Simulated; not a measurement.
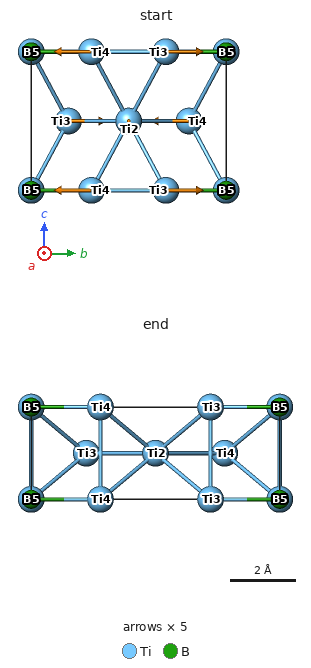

The structure of crystalline Ti4B (a generated structure, set up in I4/mmm) (coarse preliminary run) before (top) and after (bottom) a relaxation, at one scale. The orange arrows give the displacements (the part carried along by the change of the cell is left out), magnified 5 times.

Style: ball-and-stick. Shown: the conventional cell (2 times the calculation's cell), along the a axis. Lengths and directions refer to the drawn axes.

These are results of DFT PBE, scalar-relativistic, plane waves, PAW, not measurements. Set-up: plane-wave cutoff 420 eV; k-point mesh 6 × 6 × 6; occupations gaussian; smearing width 0.1 eV; no spin polarisation; cell and atoms relaxed; force threshold 0.04 eV/Å; at most 70 steps.

Summarise the run.

Answer. The energy falls by 1053 meV per atom in 16 accepted moves (18 points after the start). Largest force component: 1.8 eV/Å at the start, 0.00081 eV/Å at the end. Pressure: 34.62 GPa at the start and 0.01 GPa at the end. At 2 points the geometry stayed and the basis and grid were re-selected for the new cell (energy shift of 85.6 meV per atom at most each time). The largest moves relative to the cell, 0.24 Å, are those of Ti atoms. B stays in place. The volume changes by +8.2 %, with a = b 6.062 → 7.729 Å (+27.5 %), c 4.311 → 2.870 Å (−33.4 %). Near-neighbour distances that change, for instance: Ti–Ti 4.311 → 2.870 Å, Ti–Ti 2.314 → 3.424 Å, Ti–Ti 2.650 → 3.044 Å, B–Ti 1.874 → 2.152 Å. Near contacts open: Ti–Ti (2.31 → 3.42 Å). The space group stays I4/mmm (No. 139). Cost: 2.2 min on 1 thread of Intel(R) Xeon(R) Processor @ 2.70GHz, with other jobs on the host, peak memory 0.44 GiB.
